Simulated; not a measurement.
System: Mn, space group Pm-3m (No. 221).

Structure:
```yaml
crystal:
  lattice:
    - [0.00000, 2.26159, 2.26159]
    - [2.26159, 0.00000, 2.26159]
    - [2.26159, 2.26159, 0.00000]
  atoms:
    - { symbol: Mn, position: [0.00000, 0.00000, 0.00000] }
    - { symbol: Mn, position: [0.50000, 0.50000, 0.50000] }
```

Method: plane-wave DFT, scalar-relativistic PAW made under PBE with cores redone for the functional, no dispersion; the given relaxed cell is scaled uniformly, energy at zero smearing counts from the unscaled cell, pressure at the given Fermi-Dirac smearing is positive in compression. Level: LDA, spin-polarised. The state reached is antiferromagnetic.

```csv
setting,value
wave cutoff,420 eV
smearing width,0.05 eV
k mesh,14×14×14
```

V(given) is 11.57 Å³/atom.

What does the calculation give for the energy change per atom and pressure against V/V(given)? The V/V(given) takes the values 0.88, 0.92, 0.96, 1.00, 1.04, 1.08, 1.12.

A third-order Birch–Murnaghan fit gives V0 = 11.55 Å³/atom, B0 = 163 GPa and B′ = 4.8. The energy change per atom is 105 meV at V/V(given) 0.88 and 70 meV at 1.12; the lowest computed point is at V/V(given) 1.00 (0 meV), in a single well. The pressure falls from 28.03 GPa at V/V(given) 0.88 to −14.26 GPa at 1.12, and changes sign near 1.00.

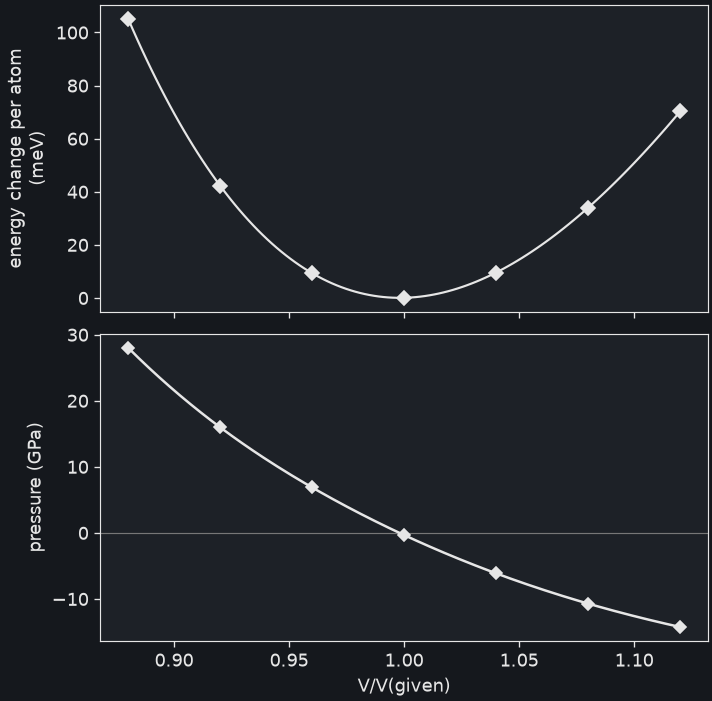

Limits of the calculation: search for a lower magnetic state is off.

Time and hardware: 7 timed runs behind this (inputs of 2 atoms) took 2.6 to 7.6 s of wall time each (median 3.7 s), on 2 threads (processor not recorded). The program was a development build.
